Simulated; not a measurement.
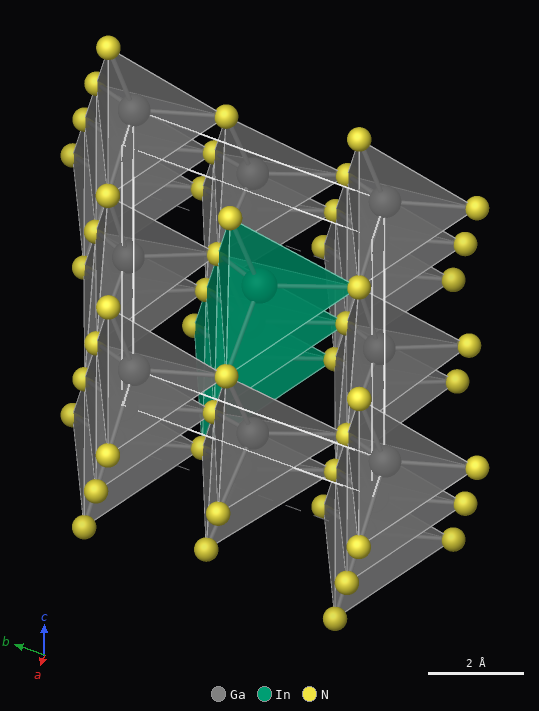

This polyhedral model is shown from a general direction. The structure is repeated 2×1×1 times; solid lines mark one simulation cell. Some atoms of the next cells are drawn as well.

Here is the input:
```yaml
crystal:
  lattice:
    - [3.2633381536, 0.0, 0.0]
    - [0.0, 3.2740311407, 4.6393924372]
    - [0.0, -3.2740311407, 4.6393924372]
  atoms:
    - { symbol: Ga, position: [0.0, -0.0011047713, -0.0011047713] }
    - { symbol: Ga, position: [0.5, -0.0016469599, 0.5021251616] }
    - { symbol: Ga, position: [0.5, 0.5021251616, -0.0016469599] }
    - { symbol: In, position: [0.0, 0.4992404559, 0.4992404559] }
    - { symbol: "N", position: [0.5, 0.1253119085, 0.1253119085] }
    - { symbol: "N", position: [0.0, 0.1035572816, 0.6321446908] }
    - { symbol: "N", position: [0.0, 0.6321446908, 0.1035572816] }
    - { symbol: "N", position: [0.5, 0.6403722328, 0.6403722328] }
kpoints:
  mp_grid: { grid: [4, 4, 4] }
  band_path:
    path:
      - [0.0, 0.0, 0.0]
      - [0.0, 0.5, 0.5]
      - [0.0, 0.6254959726, 0.3745040274]
      - [0.0, 0.3745040274, -0.3745040274]
      - [0.5, 0.0, 0.0]
      - [0.5, 0.3745040274, -0.3745040274]
      - [0.5, 0.6254959726, 0.3745040274]
      - [0.5, 0.5, 0.5]
      - [0.0, 0.5, 0.0]
    npoints: 1
hamiltonian:
  xc: pbe0
scf:
  occupations: { method: fixed }
  n_extra_bands: 6
output:
  forces: true
  stress: true
  eigenvalues: true
```
Run as:
```sh
dft run input.yaml --threads 4 --pin off --max-ram 6451MiB --backend cpu --events-out ev --progress --plain --runs-dir out
```

Results below were computed with DFT, PBE0, plane waves, PAW; the settings were an energy cutoff of 420 eV, 4×4×4 k-mesh, no spin polarisation.

> What is the band gap, if any?

A semiconductor at this level, with a gap of 2.65 eV, direct.

> How far is the cell from zero pressure?

The computed pressure is -0.7 GPa (stretched: it would shrink).

The initial geometry was a structure type filled with these elements by a generator (whether the compound takes this form wasn't checked). Earlier steps of the study, as a rule a relaxation of our own, may have changed the cell and positions, so they can lie some per cent off the listed ones. It went into a calculation with the program.

The PBE0 single point behind this (8 atoms in its input) took 1.9 min of wall time on 4 threads of Arm Neoverse V2, with a peak memory of 2.3 GiB. The host was shared, and the program was a development build.
